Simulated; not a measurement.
**Band-structure calculation of InP (part 2 of 2)**

InP (P6₃mc, 4 atoms in the cell); DFT, HSE06, plane waves, PAW, no spin polarisation; cutoff 420 eV, 6×6×4 k-mesh, fixed occupations. The structure was built on a prototype by a generator. The geometry comes from this level: r2SCAN (a point of a series of strains). It belongs to a series of runs on one base structure; here: epitaxial_xy strain +0.5%.

Geometry of the input (Å; fractional positions):
```
4.1911  0.0000  0.0000
-2.0956  3.6296  0.0000
0.0000  0.0000  6.8256
In 0.3333  0.6667  -0.0004
In 0.6667  0.3333  0.4996
P  0.3333  0.6667  0.3754
P  0.6667  0.3333  0.8754
```

**Output, continued**
```
  k-point 1: bands = ["-9.7729", "-9.6983", "-9.6726", "-9.6726", "-9.6570", "-9.6570", "-9.5428", "-9.5428", "-9.5215", "-9.5215", "-6.1458", "-4.9226", "0.8812", "4.6410", "5.2623", "5.2623", "6.0404", "6.0404", "8.2497", "8.6890", "11.1327", "11.1327", "11.2049"]
  k-point 2: bands = ["-9.7357", "-9.7357", "-9.6655", "-9.6655", "-9.6655", "-9.6655", "-9.5315", "-9.5315", "-9.5315", "-9.5315", "-5.6230", "-5.6230", "2.5947", "2.5947", "5.6250", "5.6250", "5.6250", "5.6250", "8.7065", "8.7065", "11.5950", "11.5950", "11.5950"]
  k-point 20: bands = ["-9.8051", "-9.8051", "-9.6232", "-9.6232", "-9.6207", "-9.6207", "-9.5375", "-9.5375", "-9.5350", "-9.5350", "-4.0225", "-4.0225", "0.1932", "0.1932", "2.8350", "2.8350", "4.7401", "4.7401", "9.5538", "9.5538", "11.7236", "11.7236", "12.7213"]
```

**File bands.tsv**
```
# k_distance	band_0	band_1	band_2	band_3	band_4	band_5	band_6	band_7	band_8	band_9	band_10	band_11	band_12	band_13	band_14	band_15	band_16	band_17	band_18	band_19	band_20	band_21	band_22
# fermi_ev = 6.233361
# lock_threshold_ev = 1e-6
# [0, 0, 0] at k_distance = 0.000000
# [0.5, 0, 0] at k_distance = 0.865546
# [0.3333333333, 0.3333333333, 0] at k_distance = 1.365269
# [0, 0, 0.5] at k_distance = 2.465605
# [0.5, 0, 0.5] at k_distance = 3.331151
# [0.3333333333, 0.3333333333, 0.5] at k_distance = 3.830875
# levels_relative_to = fermi_ev
# free_energy_ev = -12717.001618
# largest_residual_norms_ev = 2.257e-4 1.865e-4 1.613e-4 1.605e-4 2.398e-4 2.402e-4 2.467e-4 2.541e-4 2.535e-4 2.029e-4 1.799e-4 1.884e-4 9.081e-4 4.833e-4 4.843e-4 7.632e-4 5.205e-4 1.127e-3 1.601e-3 1.630e-3 8.478e-4 1.172e-3 1.263e-3
0.000000	-16.021582	-15.916014	-15.908489	-15.908489	-15.886472	-15.886472	-15.781282	-15.781282	-15.751010	-15.751010	-12.565073	-10.760813	-6.099814	-1.109410	-1.109410	-0.063021	0.000000	0.000000	1.397592	1.838765	4.737129	4.737129	5.151025
0.865546	-16.072190	-16.019210	-15.878384	-15.874544	-15.831785	-15.827837	-15.801015	-15.777874	-15.759971	-15.736272	-10.854374	-10.100849	-6.139658	-5.187538	-3.666756	-2.478996	-2.005947	-1.056352	2.502871	3.317504	4.434896	5.614444	6.631117
1.365269	-16.041794	-16.041794	-15.885519	-15.845685	-15.845685	-15.839570	-15.779687	-15.775122	-15.775122	-15.748977	-10.291760	-10.291760	-5.570056	-5.570056	-4.098917	-2.669836	-2.669836	-2.419043	3.318670	5.222163	5.222163	7.093410	7.150761
2.465605	-15.969079	-15.969079	-15.898866	-15.898866	-15.898866	-15.898866	-15.764878	-15.764878	-15.764878	-15.764878	-11.856380	-11.856380	-3.638703	-3.638703	-0.608341	-0.608341	-0.608341	-0.608341	2.473114	2.473114	5.361604	5.361604	5.361604
3.331151	-16.044520	-16.044520	-15.862466	-15.862466	-15.850644	-15.850644	-15.779608	-15.779608	-15.751022	-15.751022	-10.489750	-10.489750	-6.075642	-6.075642	-1.861164	-1.861164	-1.856853	-1.856853	2.471689	2.471689	4.060635	4.060635	7.559849
3.830875	-16.038417	-16.038417	-15.856592	-15.856592	-15.854076	-15.854076	-15.770898	-15.770898	-15.768367	-15.768367	-10.255853	-10.255853	-6.040183	-6.040183	-3.398334	-3.398334	-1.493276	-1.493276	3.320478	3.320478	5.490231	5.490231	6.487942
```

**File rho_z.tsv**
```
# z_ang	rho[e/angstrom^3]
# format = dft-planar-average/11
# lattice	4.191109883	0.000000000	0.000000000
# lattice	-2.095554941	3.629607628	0.000000000
# lattice	0.000000000	0.000000000	6.825583218
# sites	4
# site	49	-0.000000000	2.419738419	-0.002840128
# site	49	2.095554941	1.209869210	3.409951481
# site	15	-0.000000000	2.419738419	2.562433835
# site	15	2.095554941	1.209869210	5.975225443
0.000000	8.759057e-1
0.142200	7.909600e-1
0.284399	6.313272e-1
0.426599	4.500914e-1
0.568799	2.935676e-1
0.710998	1.850732e-1
0.853198	1.239049e-1
0.995398	9.524004e-2
1.137597	8.474132e-2
1.279797	8.512612e-2
1.421997	9.349566e-2
1.564196	1.088306e-1
1.706396	1.305365e-1
1.848595	1.563436e-1
1.990795	1.818939e-1
2.132995	2.039594e-1
2.275194	2.250873e-1
2.417394	2.528025e-1
2.559594	2.959702e-1
2.701793	3.655133e-1
2.843993	4.710660e-1
2.986193	6.089407e-1
3.128392	7.530968e-1
3.270592	8.577123e-1
3.412792	8.759057e-1
3.554991	7.909600e-1
3.697191	6.313272e-1
3.839391	4.500914e-1
3.981590	2.935676e-1
4.123790	1.850732e-1
4.265990	1.239049e-1
4.408189	9.524004e-2
4.550389	8.474132e-2
4.692588	8.512612e-2
4.834788	9.349566e-2
4.976988	1.088306e-1
5.119187	1.305365e-1
5.261387	1.563436e-1
5.403587	1.818939e-1
5.545786	2.039594e-1
5.687986	2.250873e-1
5.830186	2.528025e-1
5.972385	2.959702e-1
6.114585	3.655133e-1
6.256785	4.710660e-1
6.398984	6.089407e-1
6.541184	7.530968e-1
6.683384	8.577123e-1
```

**File v_z.tsv**
```
# z_ang	v_es[eV]	v_tot[eV]
# format = dft-planar-average/11
# xc	hse06
# density_cutoff_ev	1680
# datasets	In=:simpson_from_first_knot:soft:fock:shift=0	P=:simpson_from_first_knot:soft:fock:shift=0
# lattice	4.191109883	0.000000000	0.000000000
# lattice	-2.095554941	3.629607628	0.000000000
# lattice	0.000000000	0.000000000	6.825583218
# sites	4
# site	49	-0.000000000	2.419738419	-0.002840128
# site	49	2.095554941	1.209869210	3.409951481
# site	15	-0.000000000	2.419738419	2.562433835
# site	15	2.095554941	1.209869210	5.975225443
0.000000	-5.752072e-1	-1.018557e1
0.142200	2.405870e-1	-8.986694e0
0.284399	1.196302e0	-7.485279e0
0.426599	2.408184e0	-5.594126e0
0.568799	3.879422e0	-3.346172e0
0.710998	5.506110e0	-9.450926e-1
0.853198	7.073458e0	1.245431e0
0.995398	8.294782e0	2.747423e0
1.137597	9.051314e0	3.465605e0
1.279797	9.457300e0	3.820418e0
1.421997	9.548418e0	3.881523e0
1.564196	9.300058e0	3.490626e0
1.706396	8.644425e0	2.515436e0
1.848595	7.415972e0	8.746466e-1
1.990795	5.617262e0	-1.344939e0
2.132995	3.545583e0	-3.836301e0
2.275194	1.575014e0	-6.246194e0
2.417394	-1.129260e-1	-8.384993e0
2.559594	-1.574718e0	-1.026996e1
2.701793	-2.707059e0	-1.181164e1
2.843993	-3.265067e0	-1.271938e1
2.986193	-3.129356e0	-1.283895e1
3.128392	-2.419009e0	-1.226152e1
3.270592	-1.464457e0	-1.128317e1
3.412792	-5.752072e-1	-1.018557e1
3.554991	2.405870e-1	-8.986694e0
3.697191	1.196302e0	-7.485279e0
3.839391	2.408184e0	-5.594126e0
3.981590	3.879422e0	-3.346172e0
4.123790	5.506110e0	-9.450926e-1
4.265990	7.073458e0	1.245431e0
4.408189	8.294782e0	2.747423e0
4.550389	9.051314e0	3.465605e0
4.692588	9.457300e0	3.820418e0
4.834788	9.548418e0	3.881523e0
4.976988	9.300058e0	3.490626e0
5.119187	8.644425e0	2.515436e0
5.261387	7.415972e0	8.746466e-1
5.403587	5.617262e0	-1.344939e0
5.545786	3.545583e0	-3.836301e0
5.687986	1.575014e0	-6.246194e0
5.830186	-1.129260e-1	-8.384993e0
5.972385	-1.574718e0	-1.026996e1
6.114585	-2.707059e0	-1.181164e1
6.256785	-3.265067e0	-1.271938e1
6.398984	-3.129356e0	-1.283895e1
6.541184	-2.419009e0	-1.226152e1
6.683384	-1.464457e0	-1.128317e1
```

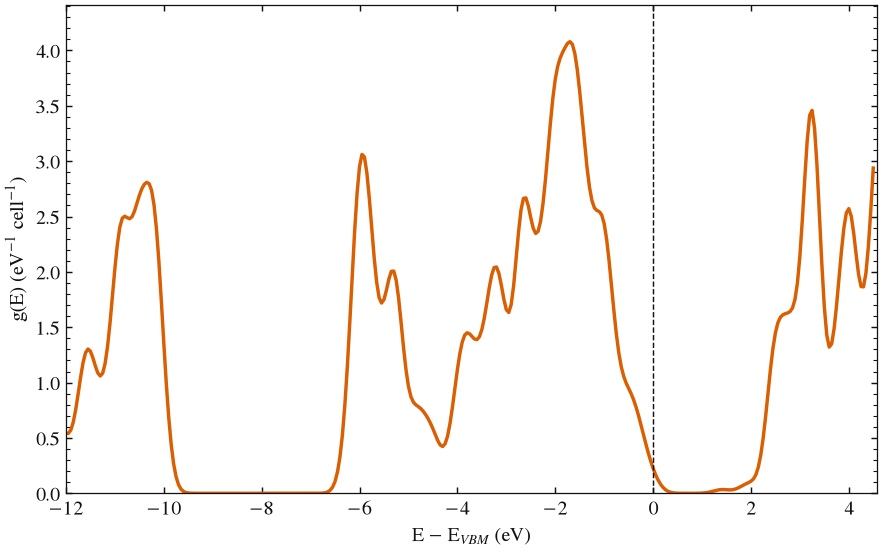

Density of states (the curve is built from the levels of the k mesh with Gaussians 0.4 eV wide, which also blur the band edges), with energies from the valence-band top. There is a gap of 1.40 eV on the k-point mesh. Small ripples come from the finite k-point mesh.

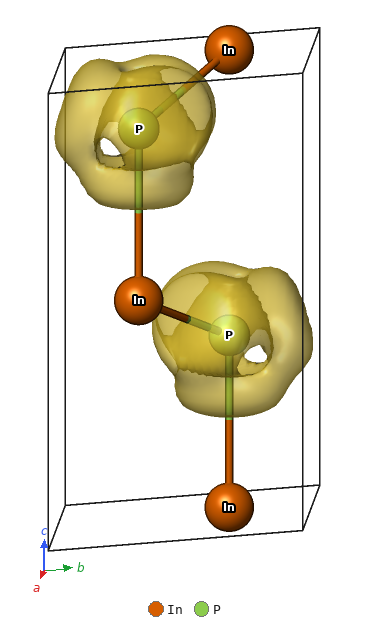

Isosurface of the ELF at 0.75 (yellow), seen at an oblique angle. Core shells and regions of very low density are left out. Sticks mark near contacts. The outline is the cell set on symmetry axes. Along the contacts the grid gives the following. In–P (2.56 Å): the ELF is about 0.55 at the midpoint. The fields are those of the smooth PAW valence density.

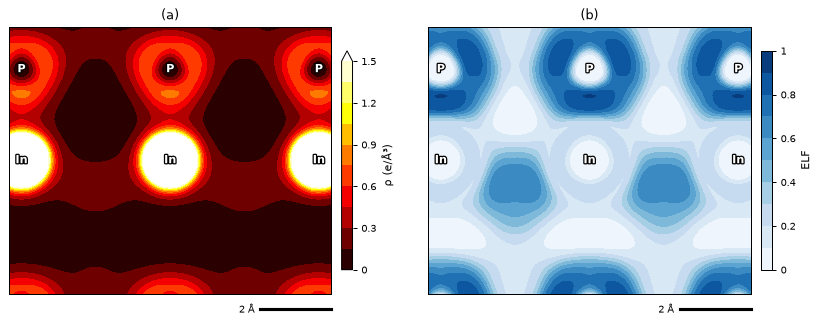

(a) valence pseudo-density; (b) ELF on the (100) plane of the conventional cell. The section cuts through In and P sites. In–P (2.57 Å): the density is about 0.44 e/Å³ at the midpoint; the ELF is about 0.55 at the midpoint. Away from the nuclei the density in this plane falls to 0.02 e/Å³ at its lowest.

The HSE06 single point behind this (4 atoms in its input) took 88 s on 2 threads (processor not recorded). The command was `dft run input.yaml --threads 2 --pin off --max-ram 2211MiB --backend cpu --events-out ev --progress --plain --runs-dir out`. The program was a development build.
